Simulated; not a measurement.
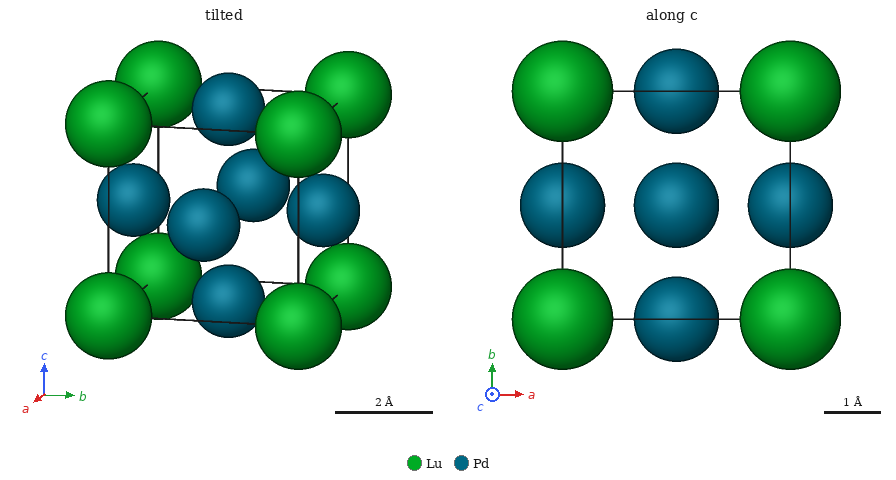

The crystal in a spheres-only representation, seen slightly off an axis and along the c axis. Atoms at the boundary of the conventional unit cell (the box) are drawn once for each face, edge or corner they touch.

LuPd3, Cu₃Au (L1₂) type, space group Pm-3m (No. 221), a = 4.088 Å, b = 4.088 Å, c = 4.088 Å, α = 90.00°, β = 90.00°, γ = 90.00°. The cell started as a structure type known for this compound. The cell was then set to another volume. It went into a calculation with the program.

This one geometry was computed with an electronic-structure code (DFT, plane waves, PAW) at five levels of theory: PBE, r2SCAN, PBE with spin-orbit coupling, PBEsol and LDA.

> Which level gives the highest pressure at this volume, and what does that say about its equilibrium volume?

Highest: PBE (0.0 GPa) and PBE with spin-orbit coupling (-0.2 GPa), which points to the largest equilibrium volume. Lowest, with the smallest volume: LDA (-12.0 GPa). Levels within 0.5 GPa of each other can't be told apart.

> How does the band gap change with the level of theory?

All levels give a metal.

> Collect the results in a table.

| level | cutoff (eV) | k-mesh of the run's cell | gap (eV) | pressure (GPa) |
| --- | --- | --- | --- | --- |
| PBE | 420 | 8×8×8 | metal | 0.0 |
| r2SCAN | 500 | 8×8×8 | metal | -4.1 |
| PBE with spin-orbit coupling | 420 | 8×8×8 | metal | -0.2 |
| PBEsol | 420 | 8×8×8 | metal | -7.3 |
| LDA | 420 | 8×8×8 | metal | -12.0 |

Gaps are taken on the k-mesh, the band path or extra points of each run.

Wall time of the runs with 4 atoms in the input: PBE single point, 3.9 s; LDA single point, 5.2 s; PBEsol single point, 5.3 s; r2SCAN single point, 15 s; PBE single point with spin-orbit coupling, 55 s. They ran on 2 threads of Arm Neoverse V2. Launch command: `dft run input.yaml --threads 2 --pin off --max-ram 2662MiB --backend cpu --events-out ev --progress --plain --runs-dir out`. Each time covers all that its run computed. The hosts were shared with other jobs. The program was a development build.
